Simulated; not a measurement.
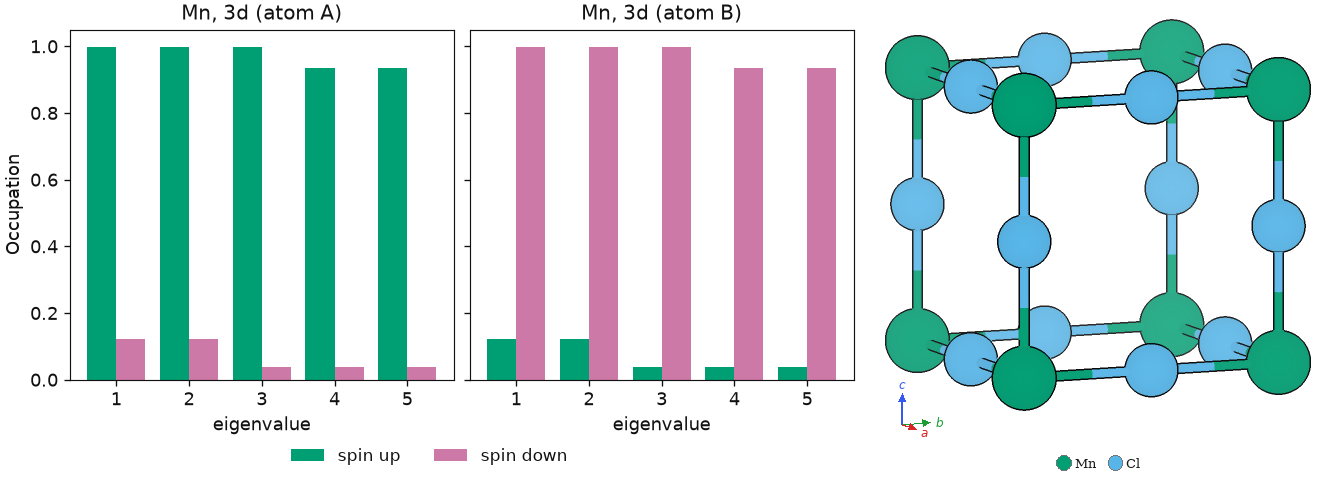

Eigenvalues of the local occupation matrix of the d shell, one panel for each unlike atom (Löwdin-orthogonalised atomic projectors). The structure is drawn too.

The material is MnCl3, space group Pm-3m, 8 atoms in the cell, ReO3 type.

Computed with an electronic-structure code: DFT PBE+U, scalar-relativistic, plane waves, PAW, Ueff = 3.9 eV on Mn d, spin-polarised, 3×3×3 k mesh, Gaussian smearing of 0.05 eV.

Q: How many states of the shell are filled, counting eigenvalues over 0.6?

A: Counting eigenvalues over 0.6 as filled, Mn (atom A) has 5 filled d states (d⁵), 5 up and 0 down, high spin; the eigenvalues sum to 5.2; Mn (atom B) has 5 filled d states (d⁵), 0 up and 5 down, high spin; the eigenvalues sum to 5.2. The small eigenvalues come from mixing with neighbours' orbitals.

The run may have settled in a state above the lowest, so this need not be the ground state. The structure was built from a prototype or by substitution, so it need not be a known phase. The k mesh is coarse for this system.

The PBE+U single point behind this (8 atoms in its input) took 4.8 s on 2 threads of Arm Neoverse V2, with a peak memory of 0.61 GiB. Launch command: `dft run input.yaml --threads 2 --pin off --max-ram 2662MiB --backend cpu --events-out ev --progress --plain --runs-dir out`. The host was shared with other jobs. The program was a development build.
